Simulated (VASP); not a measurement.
VN: potential calculation

- system: VN (2 atoms in the cell)
- method: Kohn-Sham DFT of a periodic cell, r2SCAN with rVV10, VASP PAW PBE potentials, recommended, no spin polarisation (VASP 6.6.1)

The structure was built on a prototype by a generator; it need not be a known phase. It belongs to a series of runs on one base structure; here: ladder = r2scan-rvv10.

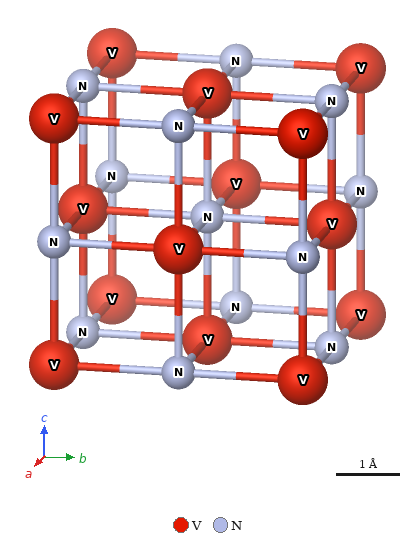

Figure 1. The structure (ball-and-stick view of the cell 4 times as large as that of the calculation, set on its symmetry axes, seen slightly off an axis). Near neighbours in the crystal (not all of them lie inside the picture): V has 6 N at 2.05 Å; N has 6 V at 2.05 Å.

### INCAR
```
PREC = Accurate
ENCUT = 520
EDIFF = 1E-7
ISMEAR = 1
SIGMA = 0.1
LREAL = F
LASPH = T
NELM = 100
ALGO = Normal
ISIF = 2
LWAVE = F
LCHARG = T
METAGGA = R2SCAN
LMIXTAU = T
LUSE_VDW = T
IVDW_NL = 2
BPARAM = 11.95
CPARAM = 0.0093
LVHAR = T
```

### KPOINTS
```
regular mesh
0
Gamma
  18 18 18
```

### POSCAR
```
VN                                      
1.0
    0.0000000000      2.0491290470      2.0491290470
    2.0491290470      0.0000000000      2.0491290470
    2.0491290470      2.0491290470      0.0000000000
  V               N             
     1     1
Direct
     0.0000000000000000    0.0000000000000000    0.0000000000000000
     0.5000000000000000    0.5000000000000000    0.5000000000000000
```

Machine: 1 thread of Intel Xeon (Granite Rapids), 64 GiB of memory available, shared host.

Launched with:
```bash
cat potpaw_PBE.64/V_sv/POTCAR potpaw_PBE.64/N/POTCAR > POTCAR
mpirun -np 1 vasp_std > vasp.out
```

### OSZICAR
```
N       E                     dE             d eps       ncg     rms          rms(c)
DAV:   1     0.145954142240E+03    0.14595E+03   -0.10363E+04  5070   0.161E+03
DAV:   2    -0.275521516503E+02   -0.17351E+03   -0.16827E+03  5390   0.444E+02
DAV:   3    -0.355194773126E+02   -0.79673E+01   -0.78690E+01  5558   0.972E+01
DAV:   4    -0.356498658810E+02   -0.13039E+00   -0.13010E+00  5750   0.118E+01
DAV:   5    -0.356516192673E+02   -0.17534E-02   -0.17531E-02  5767   0.120E+00    0.339E+01
DAV:   6    -0.252405631163E+02    0.10411E+02   -0.35420E+01  6602   0.869E+01    0.834E+00
DAV:   7    -0.253206697220E+02   -0.80107E-01   -0.67997E+00  5260   0.376E+01    0.825E+00
DAV:   8    -0.252721613397E+02    0.48508E-01   -0.52587E-01  5255   0.101E+01    0.125E+00
DAV:   9    -0.252757319009E+02   -0.35706E-02   -0.91999E-02  5145   0.355E+00    0.239E-01
DAV:  10    -0.252604015906E+02    0.15330E-01   -0.14591E-02  5105   0.172E+00    0.163E-01
DAV:  11    -0.252583831780E+02    0.20184E-02   -0.53853E-03  5085   0.934E-01    0.140E-01
DAV:  12    -0.252611566906E+02   -0.27735E-02   -0.20169E-03  5070   0.488E-01    0.411E-02
DAV:  13    -0.252606454957E+02    0.51119E-03   -0.36987E-04  5195   0.271E-01    0.151E-02
DAV:  14    -0.252606893874E+02   -0.43892E-04   -0.33298E-05  5090   0.690E-02    0.683E-03
DAV:  15    -0.252606881945E+02    0.11929E-05   -0.82685E-07  5770   0.127E-02    0.375E-03
DAV:  16    -0.252606901889E+02   -0.19944E-05   -0.12449E-06  5575   0.108E-02    0.309E-03
DAV:  17    -0.252606896580E+02    0.53085E-06   -0.36728E-07  5075   0.682E-03    0.268E-03
DAV:  18    -0.252606898861E+02   -0.22803E-06   -0.53917E-08  2565   0.254E-03    0.581E-04
DAV:  19    -0.252606896531E+02    0.23299E-06   -0.12696E-08  2540   0.155E-03    0.481E-04
DAV:  20    -0.252606897239E+02   -0.70799E-07   -0.30429E-09  2535   0.607E-04
   1 F= -.25260690E+02 E0= -.25260957E+02  d E =0.801817E-03
```

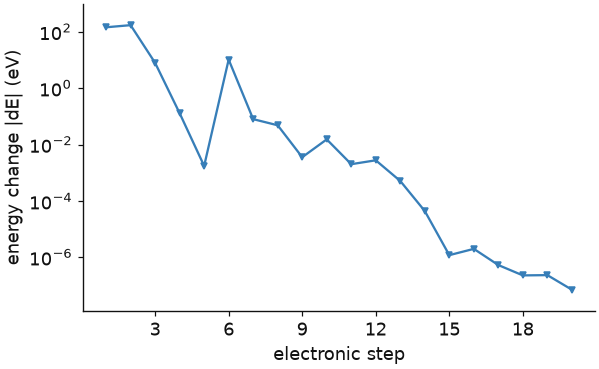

Figure 2. Convergence of the self-consistent field: energy change |dE| against the electronic step. It takes 20 electronic steps. The density is held fixed in the first few steps, and dE rises again when its update begins.

### Parts of OUTCAR
```
PREC = Accurate
   ENCUT = 520
   EDIFF = 1E-7
   ISMEAR = 1
   LREAL = F
   LASPH = T
   NELM = 100
   ISIF = 2
   METAGGA = R2SCAN
   IVDW_NL = 2
   BPARAM = 11.95

 ion  position               nearest neighbor table
   1  0.000  0.000  0.000-   2 2.05   2 2.05   2 2.05   2 2.05   2 2.05   2 2.05
   2  0.500  0.500  0.500-   1 2.05   1 2.05   1 2.05   1 2.05   1 2.05   1 2.05

  LATTYP: Found a face centered cubic cell.
 ALAT       =     4.0982580940

  Lattice vectors:

 A1 = (   0.0000000000,   2.0491290470,   2.0491290470)
 A2 = (   2.0491290470,   0.0000000000,   2.0491290470)
 A3 = (   2.0491290470,   2.0491290470,   0.0000000000)

Analysis of symmetry for initial positions (statically):
=====================================================================
 Subroutine PRICEL returns:
 Original cell was already a primitive cell.

 Routine SETGRP: Setting up the symmetry group for a
 face centered cubic supercell.

 Subroutine GETGRP returns: Found 48 space group operations
 (whereof 48 operations were pure point group operations)
 out of a pool of 48 trial point group operations.

The static configuration has the point symmetry O_h .

Analysis of symmetry for dynamics (positions and initial velocities):
=====================================================================
 Subroutine PRICEL returns:
 Original cell was already a primitive cell.

 Routine SETGRP: Setting up the symmetry group for a
 face centered cubic supercell.

 Subroutine GETGRP returns: Found 48 space group operations
 (whereof 48 operations were pure point group operations)
 out of a pool of 48 trial point group operations.

The dynamic configuration has the point symmetry O_h .

 Subroutine INISYM returns: Found 48 space group operations
 (whereof 48 operations are pure point group operations),
 and found     1 'primitive' translations

----------------------------------------------------------------------------------------

                                     Primitive cell

  volume of cell :      17.2083

  direct lattice vectors                    reciprocal lattice vectors
     0.000000000  2.049129047  2.049129047    -0.244006106  0.244006106  0.244006106
     2.049129047  0.000000000  2.049129047     0.244006106 -0.244006106  0.244006106
     2.049129047  2.049129047  0.000000000     0.244006106  0.244006106 -0.244006106

  length of vectors
     2.897906089  2.897906089  2.897906089     0.422630973  0.422630973  0.422630973

  position of ions in fractional coordinates (direct lattice)
     0.000000000  0.000000000  0.000000000
     0.500000000  0.500000000  0.500000000

  ion indices of the primitive-cell ions
   primitive index   ion index
                 1           1
                 2           2

----------------------------------------------------------------------------------------

 KPOINTS: regular mesh

Automatic generation of k-mesh.
 Grid dimensions read from file:
 generate k-points for:   18   18   18

 Generating k-lattice:

  Cartesian coordinates                     Fractional coordinates (reciprocal lattice)
    -0.013555895  0.013555895  0.013555895     0.055555556  0.000000000  0.000000000
     0.013555895 -0.013555895  0.013555895     0.000000000  0.055555556  0.000000000
     0.013555895  0.013555895 -0.013555895     0.000000000  0.000000000  0.055555556

  Length of vectors
     0.023479499  0.023479499  0.023479499

  Shift w.r.t. Gamma in fractional coordinates (k-lattice)
     0.000000000  0.000000000  0.000000000

 Subroutine IBZKPT returns following result:
 ===========================================

 Found    195 irreducible k-points:

 Following reciprocal coordinates:
            Coordinates               Weight
  0.000000  0.000000  0.000000      1.000000
  0.055556  0.000000  0.000000      8.000000
  0.111111  0.000000  0.000000      8.000000
  0.166667  0.000000  0.000000      8.000000
  0.222222  0.000000  0.000000      8.000000
  0.277778  0.000000  0.000000      8.000000
  0.333333  0.000000  0.000000      8.000000
  0.388889  0.000000  0.000000      8.000000
  0.444444  0.000000  0.000000      8.000000
  0.500000  0.000000  0.000000      4.000000
  0.055556  0.055556  0.000000      6.000000
  0.111111  0.055556  0.000000     24.000000
  0.166667  0.055556  0.000000     24.000000
  0.222222  0.055556  0.000000     24.000000
  0.277778  0.055556  0.000000     24.000000
  0.333333  0.055556  0.000000     24.000000
  0.388889  0.055556  0.000000     24.000000
  0.444444  0.055556  0.000000     24.000000
  0.500000  0.055556  0.000000     24.000000
 -0.444444  0.055556  0.000000     24.000000
 -0.388889  0.055556  0.000000     24.000000
 -0.333333  0.055556  0.000000     24.000000
 -0.277778  0.055556  0.000000     24.000000
 -0.222222  0.055556  0.000000     24.000000
 [... further k-points ...]
   k-points           NKPTS =    195   k-points in BZ     NKDIM =    195   number of bands    NBANDS=     13
   number of dos      NEDOS =    301   number of ions     NIONS =      2
   total plane-waves  NPLWV =  13824
   dimension x,y,z NGX =    24 NGY =   24 NGZ =   24
   dimension x,y,z NGXF=    48 NGYF=   48 NGZF=   48
   ions per type =               1   1
   NGX,Y,Z   is equivalent  to a cutoff of  13.77, 13.77, 13.77 a.u.
   NGXF,Y,Z  is equivalent  to a cutoff of  27.54, 27.54, 27.54 a.u.
 SYSTEM =  unknown system
   PREC   = accura    normal or accurate (medium, high low for compatibility)
   ISTART =      0    job   : 0-new  1-cont  2-samecut
   ICHARG =      2    charge: 1-file 2-atom 10-const
   ISPIN  =      1    spin polarized calculation?
   LNONCOLLINEAR =      F non collinear calculations
   LSORBIT =      F    spin-orbit coupling
   LASPH  =      T    aspherical Exc in radial PAW
   ENCUT  =  520.0 eV  38.22 Ry    6.18 a.u.   5.39  5.39  5.39*2*pi/ulx,y,z
   NELM   =    100;   NELMIN=  2; NELMDL= -5     # of ELM steps
   EDIFF  = 0.1E-06   stopping-criterion for ELM
   LREAL  =      F    real-space projection
   EDIFFG = 0.1E-05   stopping-criterion for IOM
   NSW    =      0    number of steps for IOM
   IBRION =     -1    ionic relax: 0-MD 1-quasi-New 2-CG
   NFREE  =      0    steps in history (QN), initial steepest desc. (CG)
   ISIF   =      2    stress and relaxation
   ISYM   =      2    0-nonsym 1-usesym 2-fastsym
   POTIM  = 0.5000    time-step for ionic-motion
   TEBEG  =    0.0;   TEEND  =   0.0 temperature during run
   PSTRESS=    0.0 pullay stress
   NELECT =      18.0000    total number of electrons
   NUPDOWN=      -1.0000    fix difference up-down
   EMIN   =  10.00;   EMAX   =-10.00  energy-range for DOS
   EFERMI =   0.00;   METHOD = LEGACY
   ISMEAR =     1;   SIGMA  =   0.10  broadening in eV -4-tet -1-fermi 0-gaus
   EFERMI_NEDOS =   21; number of points for ismear=-14 and -15
   IALGO  =     38    algorithm
   IMIX   =      4    mixing-type and parameters
     AMIX     =   0.40;   BMIX     =  1.00
     AMIX_MAG =   1.60;   BMIX_MAG =  1.00
  volume/ion in A,a.u.               =       8.60        58.06
  Fermi-wavevector in a.u.,A,eV,Ry     =   1.661829  3.140402 37.574882  2.761676
  Thomas-Fermi vector in A             =   2.748825
   LORBIT       =      0    0 simple, 1 ext, 2 COOP (PROOUT), +10 PAW based schemes
   METAGGA = R2SCAN    functional components
   LHFCALC =     F    Hartree Fock is set to
   AEXX    =    0.0000 exact exchange contribution
   IVDW_NL    =     2    kernel type
   BPARAM     =11.9500
   IVDW    =     0    specifies the selected vdW correction
   LEPSILON=     F    determine dielectric tensor
   LRPA    =     F    only Hartree local field effects (RPA)
 non-spin polarized calculation
 Methfessel and Paxton  Order N= 1 SIGMA  =   0.10
  energy-cutoff  :      520.00
  volume of cell :       17.21
 maximum number of plane-waves:       483
 NGX is ok and might be reduce to    24
   NGX = 11   NGY = 11   NGZ = 11

 number of electron      18.0000006 magnetization

 Free energy of the ion-electron system (eV)
  ---------------------------------------------------
  ext. energy  EPLUGINS =         0.00000000
  ---------------------------------------------------
  free energy    TOTEN  =       -25.26068972 eV

  energy without entropy =      -25.26149154  energy(sigma->0) =      -25.26095700

 E-fermi :  12.3296     XC(G=0): -14.6946     alpha+bet :-19.6775

 val. band max:       12.3220967904   @ k =  -0.3333   0.1667   0.0556
 cond. band min:      12.3332812256   @ k =   0.3333   0.1111   0.0556
 fundamental gap:      0.0111844351
 Fermi energy:        12.3296228788

 k-point     1 :       0.0000    0.0000    0.0000
  band No.  band energies     occupation
      1     -55.7999      2.00000
      2     -28.3031      2.00000
      3     -28.3031      2.00000
      4     -28.3031      2.00000
      5      -6.9051      2.00000
      6       9.7973      2.00000
      7       9.7973      2.00000
      8       9.7973      2.00000
      9      10.7022      2.00000
     10      10.7022      2.00000
     11      10.7022      2.00000
     12      11.9046      2.00000
     13      11.9046      2.00000

 k-point     2 :       0.0556    0.0000    0.0000
  band No.  band energies     occupation
      1     -55.7975      2.00000
      2     -28.3200      2.00000
      3     -28.3046      2.00000
      4     -28.3046      2.00000
      5      -6.8391      2.00000
      6       9.3064      2.00000
      7       9.4105      2.00000
      8       9.4105      2.00000
      9      10.8184      2.00000
     10      10.8184      2.00000
     11      11.0122      2.00000
     12      12.2773      1.76561
     13      12.2773      1.76557

 k-point     3 :       0.1111    0.0000    0.0000
  band No.  band energies     occupation
      1     -55.7906      2.00000
      2     -28.3683      2.00000
      3     -28.3089      2.00000
      4     -28.3088      2.00000
      5      -6.6453      2.00000
      6       8.4017      2.00000
      7       8.7079      2.00000
      8       8.7079      2.00000
      9      11.0180      2.00000
     10      11.0180      2.00000
     11      11.4297      2.00000
     12      13.0792     -0.00000
     13      13.0792     -0.00000

 k-point     4 :       0.1667    0.0000    0.0000
  band No.  band energies     occupation
      1     -55.7799      2.00000
      2     -28.4416      2.00000
      3     -28.3153      2.00000
      4     -28.3153      2.00000
      5      -6.3367      2.00000
      6       7.3684      2.00000
      7       7.9933      2.00000
      8       7.9933      2.00000
      9      11.2826      2.00000
     10      11.2826      2.00000
     11      11.7953      2.00000
     12      14.0012     -0.00000
     13      14.0012     -0.00000

 k-point     5 :       0.2222    0.0000    0.0000
  band No.  band energies     occupation
      1     -55.7668      2.00000
      2     -28.5305      2.00000
      3     -28.3233      2.00000
      4     -28.3232      2.00000
      5      -5.9351      2.00000
      6       6.3025      2.00000
      7       7.3439      2.00000
      8       7.3439      2.00000
      9      11.6098      2.00000
     10      11.6098      2.00000
     11      12.1482      2.02777
     12      14.9276      0.00000
     13      14.9276      0.00000

 [... the levels of 18 k-points are left out ...]

 k-point    24 :      -0.2222    0.0556    0.0000
  band No.  band energies     occupation
      1     -55.7606      2.00000
      2     -28.5627      2.00000
      3     -28.3443      2.00000
      4     -28.3191      2.00000
      5      -5.7496      2.00000
      6       5.8630      2.00000
      7       6.9698      2.00000
      8       7.3048      2.00000
      9      11.5468      2.00000
     10      11.8876      2.00000
     11      12.4347     -0.05924
     12      14.6771      0.00000
     13      15.7287      0.00000

 [... further k-points ...]

------------------------ aborting loop because EDIFF is reached ----------------------------------------

  FORCE on cell =-STRESS in cart. coord.  units (eV):
  Direction    XX          YY          ZZ          XY          YZ          ZX
  --------------------------------------------------------------------------------------
  -------------------------------------------------------------------------------------
  Total       -0.0100430     -0.0100430     -0.0100430      0.0000000      0.0000000      0.0000000
  in kB       -0.9350505     -0.9350505     -0.9350505      0.0000000      0.0000000      0.0000000
  external PRESSURE =      -0.9350505 kB  Pullay stress =       0.0000000 kB

 VOLUME and BASIS-vectors are now :
 -----------------------------------------------------------------------------
  energy-cutoff  :      520.00
  volume of cell :       17.21
      direct lattice vectors                 reciprocal lattice vectors
     0.000000000  2.049129047  2.049129047    -0.244006106  0.244006106  0.244006106
     2.049129047  0.000000000  2.049129047     0.244006106 -0.244006106  0.244006106
     2.049129047  2.049129047  0.000000000     0.244006106  0.244006106 -0.244006106

 POSITION                                       TOTAL-FORCE (eV/Angst)
 -----------------------------------------------------------------------------------
      0.00000      0.00000      0.00000         0.000000      0.000000     -0.000000
      2.04913      2.04913      2.04913        -0.000000      0.000000      0.000000
 -----------------------------------------------------------------------------------
    total drift:                                0.000000     -0.000000     -0.000000

  FREE ENERGIE OF THE ION-ELECTRON SYSTEM (eV)
  ---------------------------------------------------
  free  energy   TOTEN  =       -25.2606897239 eV

  energy  without entropy=      -25.2614915411  energy(sigma->0) =      -25.26095700
```

### CONTCAR
```
VN
   1.00000000000000
     0.0000000000000000    2.0491290470000001    2.0491290470000001
     2.0491290470000001    0.0000000000000000    2.0491290470000001
     2.0491290470000001    2.0491290470000001    0.0000000000000000
  V               N
     1     1
Direct
     0.0000000000000000    0.0000000000000000    0.0000000000000000
     0.5000000000000000    0.5000000000000000    0.5000000000000000

  0.00000000E+00  0.00000000E+00  0.00000000E+00
  0.00000000E+00  0.00000000E+00  0.00000000E+00
```

### Summary

| quantity | value |
| --- | --- |
| outcome | converged |
| space group (tolerance 0.01 Å) | Fm-3m (225) |
| electrons treated | 18 |
| free energy | −25.2607 eV |
| Fermi energy of the self-consistent step | 12.330 eV |
| gap on the k-point mesh | none (metallic) |
| pressure | −0.09 GPa |
| largest force (length of the vector) | under 0.001 eV/Å |
| wall time | 87 s |
| peak memory | 0.25 GiB |

### Remarks

The run has no spin polarisation, so a magnetic state may lie lower.
